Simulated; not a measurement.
System: NbAgO3, space group Pm-3m (No. 221), 5 atoms in the cell, cubic perovskite type.

```cif
data_structure
_symmetry_space_group_name_H-M 'Pm-3m'
_symmetry_Int_Tables_number 221
_cell_length_a 3.9615
_cell_length_b 3.9615
_cell_length_c 3.9615
_cell_angle_alpha 90.000
_cell_angle_beta 90.000
_cell_angle_gamma 90.000
_cell_volume 62.17
loop_
_atom_site_label
_atom_site_type_symbol
_atom_site_symmetry_multiplicity
_atom_site_Wyckoff_symbol
_atom_site_fract_x
_atom_site_fract_y
_atom_site_fract_z
_atom_site_occupancy
Ag1 Ag 1 a 0.00000 0.00000 0.00000 1
Nb1 Nb 1 b 0.50000 0.50000 0.50000 1
O1 O 3 c 0.50000 0.50000 0.00000 1
```

Computed with an electronic-structure code: DFT, r2SCAN, plane waves, PAW, no spin polarisation, 4×4×4 k mesh, 500 eV cutoff.

What will the density of states look like?

There is a gap; over the k points computed it is 1.79 eV (indirect; the smallest direct gap is 1.98 eV). Within the window shown, the tallest peak of the filled states lies 1.5 eV under the valence-band top, at about 10 states per eV and cell.

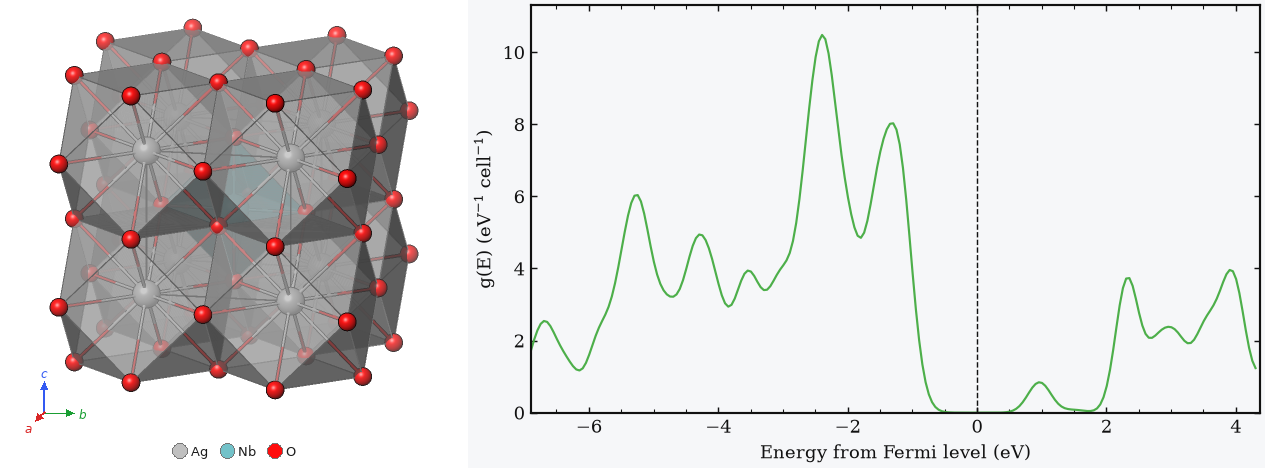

Density of states, beside the structure. Energies are counted from the Fermi level, put mid-gap where there is a gap. The curve is built from the levels of the k mesh with Gaussians 0.4 eV wide, which also blur the band edges.

Cost: the r2SCAN single point behind this (5 atoms in its input) needed 2.6 s on 4 threads of Arm Neoverse N1. Launch command: `dft run input.yaml --threads 4 --pin off --max-ram 4608MiB --backend cpu --events-out ev --progress --plain --runs-dir out`. The host was shared, so the time is rough. The program was a development build.
